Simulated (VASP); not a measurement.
TlF (2 atoms in the cell), run with VASP.

INCAR
```
SIGMA = 0.020000
EDIFF = 1.00e-07
GGA = PS
PREC = Accurate
IBRION = -1
ISIF = 2
ISMEAR = -1
NBANDS = 17
NSW = 0
LASPH = .TRUE.
LCHARG = .FALSE.
LWAVE = .FALSE.
LREAL = .FALSE.
NELM = 90
ENCUT = 80
```

KPOINTS
```
KPOINTS created by Atomic Simulation Environment
0
Gamma
6 6 6
0 0 0
```

POSCAR
```
Tl F
 1.0000000000000000
     0.0335000000000000    2.7654999999999998    2.7216999999999998
     2.7812999999999999    0.0491000000000000    2.7061000000000002
     2.8409000000000000    2.8094999999999999   -0.0106000000000000
 Tl  F
   1   1
Cartesian
  2.9683951999999998  2.9579603999999997  5.3592400999999992
  2.7544770999999999  2.8982214599999998  2.8161639399999996
```

Will this run converge, and how?

Converged, in 14 steps. The energy change comes down, with one marked jump up, by about 10 orders of magnitude, at step 6. The jump at step 6 comes where the charge density, held fixed for the first 5 steps, starts to be updated. The input holds a fault (cutoff far too low). The SCF closed all the same, which doesn't make the results meaningful for the real system.

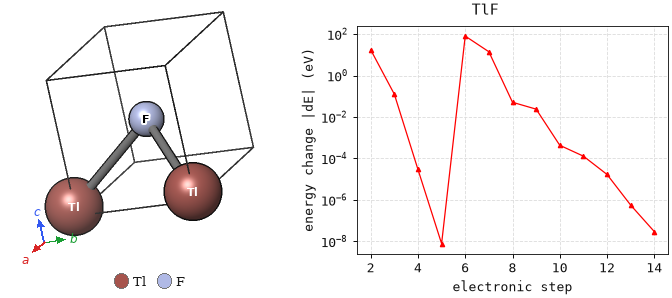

Beside the plot: the structure.

Electronic steps of a calculation: energy change |dE|.

The VASP run behind this (2 atoms in its input) needed 7.8 s of wall time on one MPI rank of Intel Xeon Platinum 8488C. Command: `mpirun -np 1 vasp_std`. The host was shared, so the time is rough.
